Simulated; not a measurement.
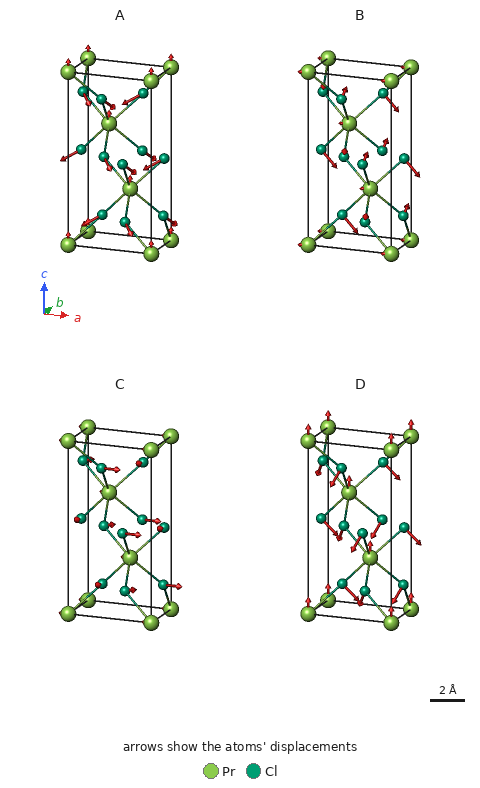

Four optical modes of solid PrCl$_{3}$ (a generated structure) at the zone centre, in no order (one member of each degenerate set). Displacements are drawn as red arrows; their common scale and sign are arbitrary. The picture is a ball-and-stick view of the conventional cell (3 times the calculation's cell), seen slightly off an axis. Lengths and directions refer to the drawn axes.

Theory: DFT PBE, scalar-relativistic, plane waves, PAW; 4f electrons in the core of a trivalent norm-conserving potential. Set-up: plane-wave cutoff 660 eV; k-point mesh 6 × 6 × 6; occupations fixed; no spin polarisation.

Frequencies are those without the non-analytic (LO–TO) term.

Q: Order them from the lowest to the highest frequency (imaginary ones first).

A: D (76 cm⁻¹), B (91 cm⁻¹), C (144 cm⁻¹), A (202 cm⁻¹). D, A₂: It mainly bends the Cl–Pr bonds; the kinetic energy is shared as Cl 72 %, Pr 28 %. B, E: It mainly bends the Cl–Pr bonds; the kinetic energy is shared as Cl 89 %, Pr 11 %. C, E: The kinetic energy is shared as Cl 81 %, Pr 19 %. A, A₂: Of the bonds it mainly stretches Cl–Pr, some lengthening while others shorten; the kinetic energy is shared as Cl 85 %, Pr 15 %.

The PBE phonon run behind this took 21 min on one thread of Intel Xeon at 2.5 GHz (Skylake/Cascade Lake), with a peak memory of 2.2 GiB. Launch command: `dft run input.yaml --threads 1 --pin off --max-ram 2560MiB --backend cpu --events-out ev --progress --plain --runs-dir out`. The host was shared with other jobs. The program was a development build.
